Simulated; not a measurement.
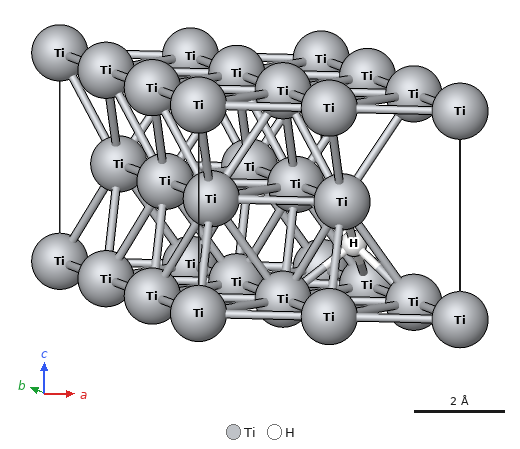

This is the input geometry for a relaxation of a defect cell of composition Ti$_{12}$H. A ball-and-stick model of the cell of the calculation, seen slightly off an axis.

It is an interstitial H in hcp Ti. The run was meant to prepare an end point of a later path (interstitial hop) calculation, from a guessed geometry; whether the relaxed structure still is that end point isn't judged here.

Level of theory: DFT PBE-D3(BJ), scalar-relativistic, plane waves, PAW.

Input file:
```yaml
crystal:
  lattice:
    - [5.9, 0.0, 0.0]
    - [-4.425, 7.664325, 0.0]
    - [0.0, 0.0, 4.6846]
  atoms:
    - { symbol: Ti, position: [0.0, 0.0, 0.0] }
    - { symbol: Ti, position: [0.1666667, 0.2222222, 0.5] }
    - { symbol: Ti, position: [0.0, 0.3333333, 0.0] }
    - { symbol: Ti, position: [0.1666667, 0.5555556, 0.5] }
    - { symbol: Ti, position: [0.0, 0.6666667, 0.0] }
    - { symbol: Ti, position: [0.1666667, 0.8888889, 0.5] }
    - { symbol: Ti, position: [0.5, 0.0, 0.0] }
    - { symbol: Ti, position: [0.6666667, 0.2222222, 0.5] }
    - { symbol: Ti, position: [0.5, 0.3333333, 0.0] }
    - { symbol: Ti, position: [0.6666667, 0.5555556, 0.5] }
    - { symbol: Ti, position: [0.5, 0.6666667, 0.0] }
    - { symbol: Ti, position: [0.6666667, 0.8888889, 0.5] }
    - { symbol: H, position: [0.8309054, 0.4459535, 0.2489252] }
basis:
  ecutwfc: 420.0
kpoints:
  mp_grid: { grid: [3, 2, 4] }
hamiltonian:
  xc: pbe
  dispersion: d3bj
scf:
  occupations: { method: gaussian, width: 0.05 }
  lower_state_search: "off"
relax:
  f_tol: 0.03
  max_steps: 60
  adjacent_minimum: "off"
output:
  write_density: true
  write_potential: true
  elf: true
  volumetric_format: npy
```

Launched with:
```bash
dft run input.yaml --threads 4 --pin off --max-ram 10240MiB --backend cpu --events-out ev --progress --plain --runs-dir out
```

What does the optimiser find from here?

Ti10 moves most: 0.047 Å along [−2 1 0]. Largest moves by element: Ti 0.047 Å, H 0.020 Å. The cell stays as it was. Among the contacts that change: Ti3–Ti9 2.950 → 3.025 Å, Ti3–Ti9 (another image) 2.950 → 2.875 Å, Ti4–Ti10 2.950 → 3.025 Å, Ti4–Ti10 (another image) 2.950 → 2.875 Å. The energy falls by 55.6 meV per cell of the calculation in 3 geometry steps. The largest force component goes from 0.37 to 0.021 eV/Å.

Step by step:

| step | E − E(0), meV/atom | largest force component, eV/Å |
| --- | --- | --- |
| 0 | 0.00 | 0.3690 |
| 1 | -0.57 | 0.4378 |
| 2 | -4.20 | 0.0342 |
| 3 | -4.27 | 0.0212 |

Final geometry:

```
Ti H
1.0
     5.90000    0.00000    0.00000
    -4.42500    7.66432    0.00000
     0.00000    0.00000    4.68460
Ti H
12 1
Direct
  0.00095 0.00027 0.99539
  0.16360 0.21906 0.49950
  0.00543 0.33117 0.99876
  0.17404 0.55832 0.50425
  0.00308 0.67091 0.00454
  0.16716 0.88977 0.50319
  0.49918 0.99935 0.99683
  0.66315 0.21810 0.49551
  0.49238 0.33081 0.99562
  0.66105 0.55790 0.50074
  0.50274 0.67006 0.00021
  0.66535 0.88884 0.50453
  0.83279 0.44473 0.24986
```

Limits of the set-up: the periodic images lie only 4.7 Å apart, so the values are limited by the cell's size.

The PBE-D3(BJ) relaxation behind this (13 atoms in its input) took 6.6 s (wall time) on 4 threads of AMD EPYC 9R45 (Zen 5), with a peak memory of 1 GiB. The host was shared, and the program was a development build.
